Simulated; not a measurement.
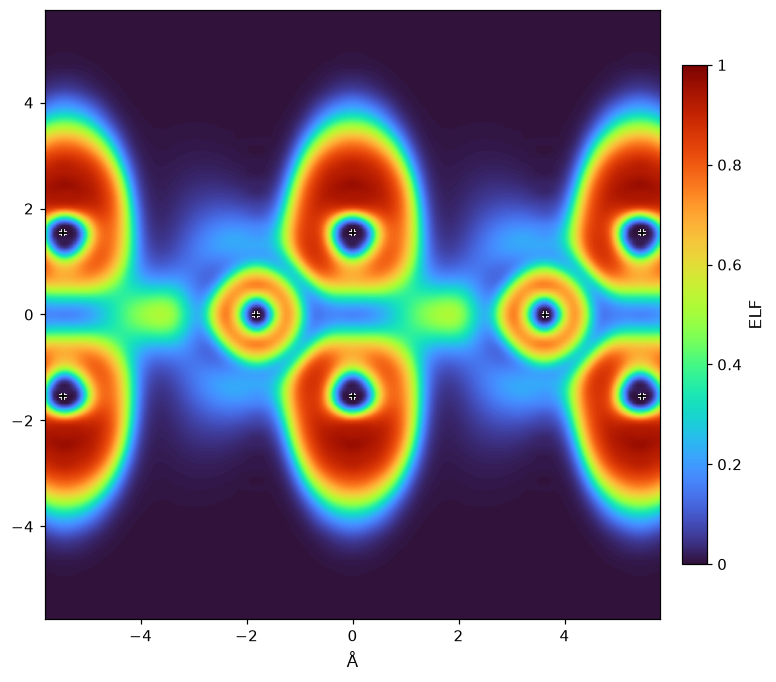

The ELF on a plane through atoms (crosses mark nuclei in the plane).

Computed with DFT LDA, spin-orbit coupling, plane waves, PAW.

Candidates:
A. Te2Mo, a = 3.52 Å, b = 3.52 Å, c = 45.44 Å, α = 90.00°, β = 90.00°, γ = 120.00°. 
B. WS2, a = 3.15 Å, b = 3.15 Å, c = 29.98 Å, α = 90.00°, β = 90.00°, γ = 120.00°. 

**Which system is this?**

Candidate B: WS2 on the (110) plane of the calculation cell, a cut from vacuum to vacuum, which holds S and W. W–S (2.39 Å): the ELF peaks at about 0.85 in the valence shell of S, 0.8 Å from its nucleus, and is about 0.50 at the midpoint.

Timing: of two timed runs behind this (LDA single point with spin-orbit coupling), the shorter took 20 s of wall time and the longer 2.3 min, on 8 threads of Arm Neoverse V2 or Intel Xeon Platinum 8259CL (Skylake/Cascade Lake). Shared hosts; development build.
